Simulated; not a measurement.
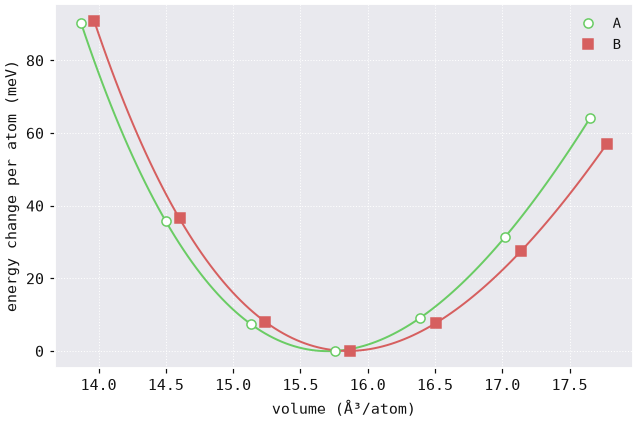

The figure compares two calculations of the energy against volume, each curve from its own zero. The first is for Ni, space group Fd-3m (No. 227).

The cell holds 2 atoms.

Computed with an electronic-structure code: plane-wave DFT, scalar-relativistic PAW made under PBE with cores redone for the functional, no dispersion; the given relaxed cell is scaled uniformly, energy at zero smearing counts from the unscaled cell, pressure at the given Fermi-Dirac smearing is positive in compression. Level: r2SCAN, no spin polarisation.

- wave cutoff: 500 eV
- smearing width: 0.1 eV
- k mesh: 12×12×12

In the second, the level changes from r2SCAN without spin to r2SCAN with spin, each curve being scaled from that level's own relaxed cell. The second calculation uses smearing width 0.05 eV.

Question: Which of A and B is the second calculation, and what did the change do?

Answer: B. The equilibrium volume rises from 15.70 to 15.85 Å³/atom (+1.0 %) and the bulk modulus falls from 106 to 99 GPa (−6.6 %). The moments swell the lattice: the magnetovolume effect. The second run's state is ferromagnetic.

For r2SCAN without spin, limits of the calculation: held non-magnetic: a magnetic state may lie lower.

For r2SCAN with spin, limits of the calculation: search for a lower magnetic state is off.

V0 and the bulk modulus come from third-order Birch–Murnaghan fits.

Run times: 14 timed runs behind this (r2SCAN equation of state; inputs of 2 atoms) took 8.8 to 53 s of wall time each (median 21 s), on one thread of Intel Xeon Platinum 8259CL (Skylake/Cascade Lake). Launch command: `dft run input.yaml --threads 1 --pin off --max-ram 3584MiB --backend cpu --events-out ev --progress --plain --runs-dir out`. The hosts were shared, and the program was a development build.
